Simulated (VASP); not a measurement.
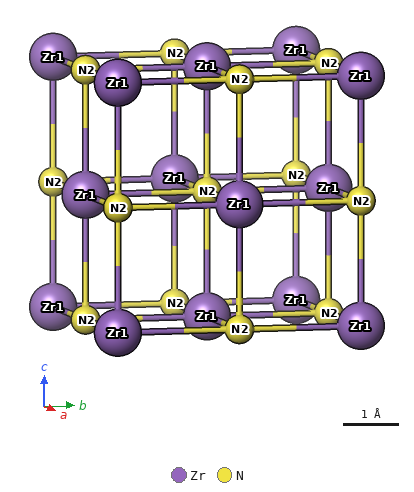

*The input geometry (ball-and-stick view of the cell 4 times as large as that of the calculation, set on its symmetry axes, seen slightly off an axis; atoms are numbered from 1 in the order of the input).*

Near neighbours in the crystal (not all of them lie inside the picture): Zr has 6 N at 2.29 Å; N has 6 Zr at 2.29 Å.

**ZrN: optical-spectrum calculation (part 1 of 3)**

- system: ZrN (Fm-3m, 2 atoms in the cell)
- method: Kohn-Sham DFT of a periodic cell, PBE, VASP PAW PBE potentials, recommended, no spin polarisation (VASP 6.6.1)

The structure was built on a prototype by a generator; it need not be a known phase.

**OSZICAR**
```
N       E                     dE             d eps       ncg     rms          rms(c)
DAV:   1     0.170722914902E+03    0.17072E+03   -0.56883E+03  3248   0.301E+02
DAV:   2    -0.166622160584E+02   -0.18739E+03   -0.16831E+03  3848   0.138E+02
DAV:   3    -0.237979286311E+02   -0.71357E+01   -0.70476E+01  3952   0.262E+01
DAV:   4    -0.238339607315E+02   -0.36032E-01   -0.36023E-01  3712   0.178E+00
DAV:   5    -0.238341075387E+02   -0.14681E-03   -0.14681E-03  3840   0.921E-02    0.220E+01
RMM:   6    -0.205568675654E+02    0.32772E+01   -0.21212E-01  3463   0.124E+00    0.101E+01
RMM:   7    -0.203796139952E+02    0.17725E+00   -0.22897E-02  3896   0.406E-01    0.620E+00
RMM:   8    -0.203534536404E+02    0.26160E-01   -0.16915E-02  4171   0.380E-01    0.874E-01
RMM:   9    -0.203519244110E+02    0.15292E-02   -0.22225E-03  4051   0.152E-01    0.603E-01
RMM:  10    -0.203508229866E+02    0.11014E-02   -0.75230E-04  4394   0.915E-02    0.647E-02
RMM:  11    -0.203508081744E+02    0.14812E-04   -0.41543E-05  4538   0.204E-02    0.219E-02
RMM:  12    -0.203508068896E+02    0.12848E-05   -0.65812E-06  4608   0.860E-03    0.943E-03
RMM:  13    -0.203508070008E+02   -0.11120E-06   -0.11197E-06  4113   0.312E-03
   1 F= -.20350807E+02 E0= -.20345990E+02  d E =-.963321E-02
 imaginary and real dielectric function
```

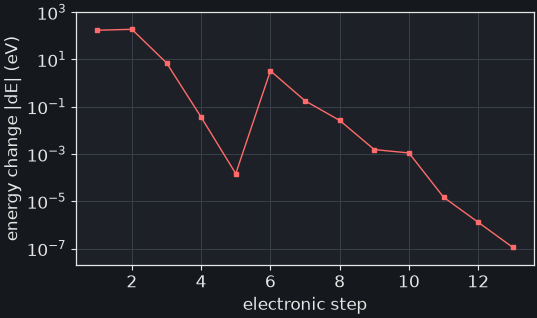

*Convergence of the self-consistent field: energy change |dE| against the electronic step.*

It takes 13 electronic steps. The density is held fixed in the first few steps, and dE rises again when its update begins.

**Parts of OUTCAR**
```
PREC = Accurate
   ENCUT = 520
   EDIFF = 1E-6
   ISMEAR = -1
   LREAL = F
   LASPH = T
   NELM = 100
   ISIF = 2
   GGA = PE

 ion  position               nearest neighbor table
   1  0.000  0.000  0.000-   2 2.29   2 2.29   2 2.29   2 2.29   2 2.29   2 2.29
   2  0.500  0.500  0.500-   1 2.29   1 2.29   1 2.29   1 2.29   1 2.29   1 2.29

  LATTYP: Found a face centered cubic cell.
 ALAT       =     4.5750000000

  Lattice vectors:

 A1 = (   0.0000000000,   2.2875000000,   2.2875000000)
 A2 = (   2.2875000000,   0.0000000000,   2.2875000000)
 A3 = (   2.2875000000,   2.2875000000,   0.0000000000)

Analysis of symmetry for initial positions (statically):
=====================================================================
 Subroutine PRICEL returns:
 Original cell was already a primitive cell.

 Routine SETGRP: Setting up the symmetry group for a
 face centered cubic supercell.

 Subroutine GETGRP returns: Found 48 space group operations
 (whereof 48 operations were pure point group operations)
 out of a pool of 48 trial point group operations.

The static configuration has the point symmetry O_h .

Analysis of symmetry for dynamics (positions and initial velocities):
=====================================================================
 Subroutine PRICEL returns:
 Original cell was already a primitive cell.

 Routine SETGRP: Setting up the symmetry group for a
 face centered cubic supercell.

 Subroutine GETGRP returns: Found 48 space group operations
 (whereof 48 operations were pure point group operations)
 out of a pool of 48 trial point group operations.

The dynamic configuration has the point symmetry O_h .

 Subroutine INISYM returns: Found 48 space group operations
 (whereof 48 operations are pure point group operations),
 and found     1 'primitive' translations

----------------------------------------------------------------------------------------

                                     Primitive cell

  volume of cell :      23.9394

  direct lattice vectors                    reciprocal lattice vectors
     0.000000000  2.287500000  2.287500000    -0.218579235  0.218579235  0.218579235
     2.287500000  0.000000000  2.287500000     0.218579235 -0.218579235  0.218579235
     2.287500000  2.287500000  0.000000000     0.218579235  0.218579235 -0.218579235

  length of vectors
     3.235013524  3.235013524  3.235013524     0.378590340  0.378590340  0.378590340

  position of ions in fractional coordinates (direct lattice)
     0.000000000  0.000000000  0.000000000
     0.500000000  0.500000000  0.500000000

  ion indices of the primitive-cell ions
   primitive index   ion index
                 1           1
                 2           2

----------------------------------------------------------------------------------------

 KPOINTS: regular mesh

Automatic generation of k-mesh.
 Grid dimensions read from file:
 generate k-points for:    8    8    8

 Generating k-lattice:

  Cartesian coordinates                     Fractional coordinates (reciprocal lattice)
    -0.027322404  0.027322404  0.027322404     0.125000000  0.000000000  0.000000000
     0.027322404 -0.027322404  0.027322404     0.000000000  0.125000000  0.000000000
     0.027322404  0.027322404 -0.027322404     0.000000000  0.000000000  0.125000000

  Length of vectors
     0.047323793  0.047323793  0.047323793

  Shift w.r.t. Gamma in fractional coordinates (k-lattice)
     0.000000000  0.000000000  0.000000000

 Subroutine IBZKPT returns following result:
 ===========================================

 Found     29 irreducible k-points:

 Following reciprocal coordinates:
            Coordinates               Weight
  0.000000  0.000000  0.000000      1.000000
  0.125000  0.000000  0.000000      8.000000
  0.250000  0.000000  0.000000      8.000000
  0.375000  0.000000  0.000000      8.000000
  0.500000  0.000000  0.000000      4.000000
  0.125000  0.125000  0.000000      6.000000
  0.250000  0.125000  0.000000     24.000000
  0.375000  0.125000  0.000000     24.000000
  0.500000  0.125000  0.000000     24.000000
 -0.375000  0.125000  0.000000     24.000000
 -0.250000  0.125000  0.000000     24.000000
 -0.125000  0.125000  0.000000     12.000000
  0.250000  0.250000  0.000000      6.000000
  0.375000  0.250000  0.000000     24.000000
  0.500000  0.250000  0.000000     24.000000
 -0.375000  0.250000  0.000000     24.000000
 -0.250000  0.250000  0.000000     12.000000
  0.375000  0.375000  0.000000      6.000000
  0.500000  0.375000  0.000000     24.000000
 -0.375000  0.375000  0.000000     12.000000
  0.500000  0.500000  0.000000      3.000000
  0.375000  0.250000  0.125000     24.000000
  0.500000  0.250000  0.125000     48.000000
 -0.375000  0.250000  0.125000     24.000000
 [... further k-points ...]
   k-points           NKPTS =     29   k-points in BZ     NKDIM =     29   number of bands    NBANDS=     56
   number of dos      NEDOS =   1000   number of ions     NIONS =      2
   total plane-waves  NPLWV =  13824
   dimension x,y,z NGX =    24 NGY =   24 NGZ =   24
   dimension x,y,z NGXF=    48 NGYF=   48 NGZF=   48
   ions per type =               1   1
   NGX,Y,Z   is equivalent  to a cutoff of  12.33, 12.33, 12.33 a.u.
   NGXF,Y,Z  is equivalent  to a cutoff of  24.67, 24.67, 24.67 a.u.
 SYSTEM =  unknown system
   PREC   = accura    normal or accurate (medium, high low for compatibility)
   ISTART =      0    job   : 0-new  1-cont  2-samecut
   ICHARG =      2    charge: 1-file 2-atom 10-const
   ISPIN  =      1    spin polarized calculation?
   LNONCOLLINEAR =      F non collinear calculations
   LSORBIT =      F    spin-orbit coupling
   LASPH  =      T    aspherical Exc in radial PAW
   ENCUT  =  520.0 eV  38.22 Ry    6.18 a.u.   6.01  6.01  6.01*2*pi/ulx,y,z
   NELM   =    100;   NELMIN=  2; NELMDL= -5     # of ELM steps
   EDIFF  = 0.1E-05   stopping-criterion for ELM
   LREAL  =      F    real-space projection
   EDIFFG = 0.1E-04   stopping-criterion for IOM
   NSW    =      0    number of steps for IOM
   IBRION =     -1    ionic relax: 0-MD 1-quasi-New 2-CG
   NFREE  =      0    steps in history (QN), initial steepest desc. (CG)
   ISIF   =      2    stress and relaxation
   ISYM   =      2    0-nonsym 1-usesym 2-fastsym
   POTIM  = 0.5000    time-step for ionic-motion
   TEBEG  =    0.0;   TEEND  =   0.0 temperature during run
   PSTRESS=    0.0 pullay stress
   NELECT =      17.0000    total number of electrons
   NUPDOWN=      -1.0000    fix difference up-down
   EMIN   =  10.00;   EMAX   =-10.00  energy-range for DOS
   EFERMI =   0.00;   METHOD = LEGACY
   ISMEAR =    -1;   SIGMA  =   0.05  broadening in eV -4-tet -1-fermi 0-gaus
   EFERMI_NEDOS =   21; number of points for ismear=-14 and -15
   IALGO  =     68    algorithm
   IMIX   =      4    mixing-type and parameters
     AMIX     =   0.40;   BMIX     =  1.00
     AMIX_MAG =   1.60;   BMIX_MAG =  1.00
  volume/ion in A,a.u.               =      11.97        80.78
  Fermi-wavevector in a.u.,A,eV,Ry     =   1.460562  2.760062 29.024516  2.133242
  Thomas-Fermi vector in A             =   2.576997
   LORBIT       =      0    0 simple, 1 ext, 2 COOP (PROOUT), +10 PAW based schemes
   GGA     = PE    functional components
   LHFCALC =     F    Hartree Fock is set to
   AEXX    =    0.0000 exact exchange contribution
   IVDW    =     0    specifies the selected vdW correction
   LEPSILON=     F    determine dielectric tensor
   LRPA    =     F    only Hartree local field effects (RPA)
 non-spin polarized calculation
 RMM-DIIS sequential band-by-band and
  energy-cutoff  :      520.00
  volume of cell :       23.94
 maximum number of plane-waves:       660
   NGX = 13   NGY = 13   NGZ = 13

 number of electron      16.9999999 magnetization

 Free energy of the ion-electron system (eV)
  ---------------------------------------------------
  ext. energy  EPLUGINS =         0.00000000
  ---------------------------------------------------
  free energy    TOTEN  =       -20.35080700 eV

  energy without entropy =      -20.34117379  energy(sigma->0) =      -20.34599040

 E-fermi :  12.0545     XC(G=0): -12.5381     alpha+bet :-19.1301

 val. band max:       12.0127774594   @ k =   0.1250   0.0000   0.0000
 cond. band min:      12.0848280547   @ k =   0.3750   0.1250   0.0000
 fundamental gap:      0.0720505954
 Fermi energy:        12.0545240480

 k-point     1 :       0.0000    0.0000    0.0000
  band No.  band energies     occupation
      1     -37.5278      2.00000
      2     -15.1417      2.00000
      3     -15.1417      2.00000
      4     -15.1417      2.00000
      5      -4.2405      2.00000
      6       9.3956      2.00000
      7       9.3956      2.00000
      8       9.3956      2.00000
      9      11.6486      1.99940
     10      11.6486      1.99940
     11      11.6486      1.99940
     12      13.6481      0.00000
     13      13.6481      0.00000
     14      14.9946      0.00000
     15      21.2381      0.00000
     16      34.6640      0.00000
     17      34.6640      0.00000
     18      34.6640      0.00000
     19      36.9280      0.00000
     20      36.9280      0.00000

 k-point     2 :       0.1250    0.0000    0.0000
  band No.  band energies     occupation
      1     -37.5068      2.00000
      2     -15.3337      2.00000
      3     -15.1558      2.00000
      4     -15.1558      2.00000
      5      -3.9287      2.00000
      6       8.2558      2.00000
      7       8.6180      2.00000
      8       8.6180      2.00000
      9      12.0128      1.39479
     10      12.0880      0.67689
     11      12.0880      0.67689
     12      14.7075      0.00000
     13      14.7075      0.00000
     14      15.8479      0.00000
     15      22.2530      0.00000
     16      31.9748      0.00000
     17      32.8229      0.00000
     18      32.8229      0.00000
     19      37.5264      0.00000
     20      37.5264      0.00000

 k-point     3 :       0.2500    0.0000    0.0000
  band No.  band energies     occupation
      1     -37.4556      2.00000
      2     -15.7681      2.00000
      3     -15.1899      2.00000
      4     -15.1899      2.00000
      5      -3.1709      2.00000
      6       6.4132      2.00000
      7       7.4418      2.00000
      8       7.4418      2.00000
      9      12.6922      0.00001
     10      13.1415      0.00000
     11      13.1415      0.00000
     12      16.8076      0.00000
     13      16.8076      0.00000
     14      17.3770      0.00000
     15      24.1655      0.00000
     16      29.2380      0.00000
     17      29.2380      0.00000
     18      29.6459      0.00000
     19      36.8171      0.00000
     20      36.8171      0.00000

 k-point     4 :       0.3750    0.0000    0.0000
  band No.  band energies     occupation
      1     -37.4038      2.00000
      2     -16.1689      2.00000
      3     -15.2235      2.00000
      4     -15.2235      2.00000
      5      -2.3706      2.00000
      6       4.9459      2.00000
      7       6.6239      2.00000
      8       6.6239      2.00000
      9      13.9126      0.00000
     10      14.4613      0.00000
     11      14.4613      0.00000
     12      17.7423      0.00000
     13      18.8442      0.00000
     14      18.8442      0.00000
     15      24.6684      0.00000
     16      25.9287      0.00000
     17      25.9287      0.00000
     18      31.1787      0.00000
     19      34.8934      0.00000
     20      35.2635      0.00000

 k-point     5 :       0.5000    0.0000    0.0000
  band No.  band energies     occupation
      1     -37.3822      2.00000
      2     -16.3268      2.00000
      3     -15.2372      2.00000
      4     -15.2372      2.00000
      5      -2.0094      2.00000
      6       4.3664      2.00000
      7       6.3387      2.00000
      8       6.3387      2.00000
      9      15.1015      0.00000
     10      15.1647      0.00000
     11      15.1647      0.00000
     12      16.8353      0.00000
     13      19.8388      0.00000
     14      19.8388      0.00000
     15      24.3816      0.00000
     16      24.3816      0.00000
     17      25.0217      0.00000
     18      32.3309      0.00000
     19      34.5648      0.00000
     20      34.5648      0.00000

 [... the levels of 18 k-points are left out ...]

 k-point    24 :      -0.3750    0.2500    0.1250
  band No.  band energies     occupation
      1     -37.3588      2.00000
      2     -16.1318      2.00000
      3     -15.5266      2.00000
      4     -15.3375      2.00000
      5      -2.5911      2.00000
      6       5.3849      2.00000
      7       6.8593      2.00000
      8       6.8954      2.00000
      9      13.5180      0.00000
     10      13.9675      0.00000
     11      15.7546      0.00000
     12      17.7856      0.00000
     13      19.0682      0.00000
     14      20.8981      0.00000
     15      23.8448      0.00000
     16      25.0870      0.00000
     17      26.0203      0.00000
     18      32.4674      0.00000
     19      32.6375      0.00000
     20      34.5626      0.00000

 [... further k-points ...]

 [bands above 20 left out]

------------------------ aborting loop because EDIFF is reached ----------------------------------------

  FORCE on cell =-STRESS in cart. coord.  units (eV):
  Direction    XX          YY          ZZ          XY          YZ          ZX
  --------------------------------------------------------------------------------------
  -------------------------------------------------------------------------------------
  Total        0.5652223      0.5652223      0.5652223     -0.0000000      0.0000000      0.0000000
  in kB       37.8282758     37.8282758     37.8282758     -0.0000000      0.0000000      0.0000000
  external PRESSURE =      37.8282758 kB  Pullay stress =       0.0000000 kB

 VOLUME and BASIS-vectors are now :
 -----------------------------------------------------------------------------
  energy-cutoff  :      520.00
  volume of cell :       23.94
      direct lattice vectors                 reciprocal lattice vectors
     0.000000000  2.287500000  2.287500000    -0.218579235  0.218579235  0.218579235
     2.287500000  0.000000000  2.287500000     0.218579235 -0.218579235  0.218579235
     2.287500000  2.287500000  0.000000000     0.218579235  0.218579235 -0.218579235

 POSITION                                       TOTAL-FORCE (eV/Angst)
 -----------------------------------------------------------------------------------
      0.00000      0.00000      0.00000         0.000000      0.000000     -0.000000
      2.28750      2.28750      2.28750        -0.000000     -0.000000      0.000000
 -----------------------------------------------------------------------------------
    total drift:                                0.000000     -0.000000     -0.000000

  FREE ENERGIE OF THE ION-ELECTRON SYSTEM (eV)
  ---------------------------------------------------
  free  energy   TOTEN  =       -20.3508070008 eV

  energy  without entropy=      -20.3411737940  energy(sigma->0) =      -20.34599040
```

The VASP run behind this (2 atoms in its input) took 32 s of wall time on one MPI rank of AMD EPYC 7R13 (Zen 3). Command: `mpirun -np 1 vasp_std > vasp.out`. The host was shared with other jobs.
